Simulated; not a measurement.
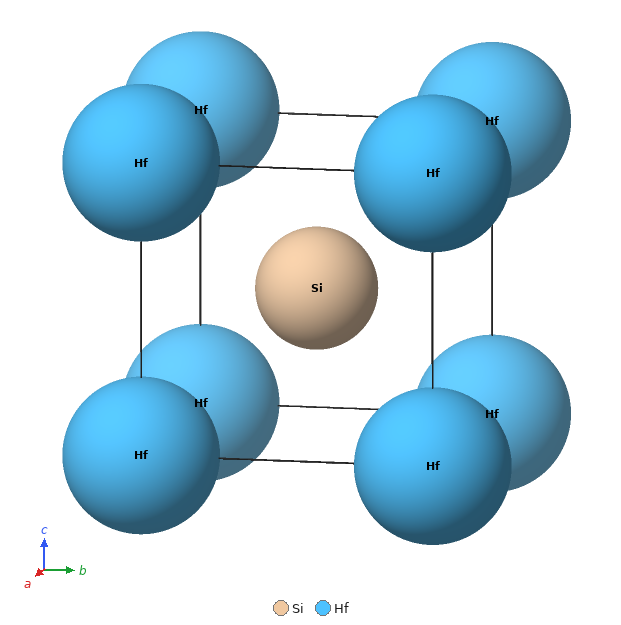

An orthographic spheres-only view of the structure, slightly off an axis. The lines enclose the simulation cell; boundary atoms appear with their images.

```
CELL_PARAMETERS angstrom
3.30269 0.00000 0.00000
0.00000 3.30269 0.00000
0.00000 0.00000 3.30269
ATOMIC_POSITIONS crystal
Si 0.50000 0.50000 0.50000
Hf 0.00000 0.00000 0.00000
```

Theory: DFT, PAW plane waves, r2SCAN. Numerical settings: a 500 eV plane-wave basis, a 10×10×10 mesh of k-points, Fermi-Dirac smearing of 0.1 eV, no spin polarisation.

What charge does Bader's analysis assign to each element?

Answer. Hf +1.20 e; Si -1.20 e.

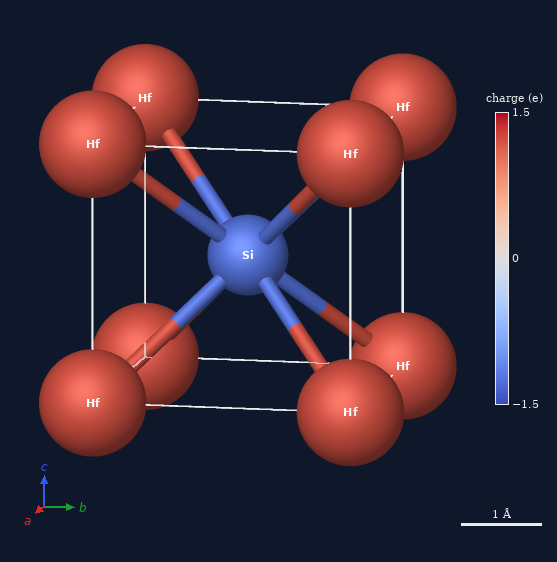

The atoms coloured by those charges.

The model is a generated cell, made by putting these elements into a known structure type (the compound may or may not exist in this form); its atoms and cell weren't optimised. It was run through an electronic-structure code as a DFT input.

The run behind this (2 atoms in its input) took 15 s (wall time) on one thread (processor not recorded). The program was a development build.
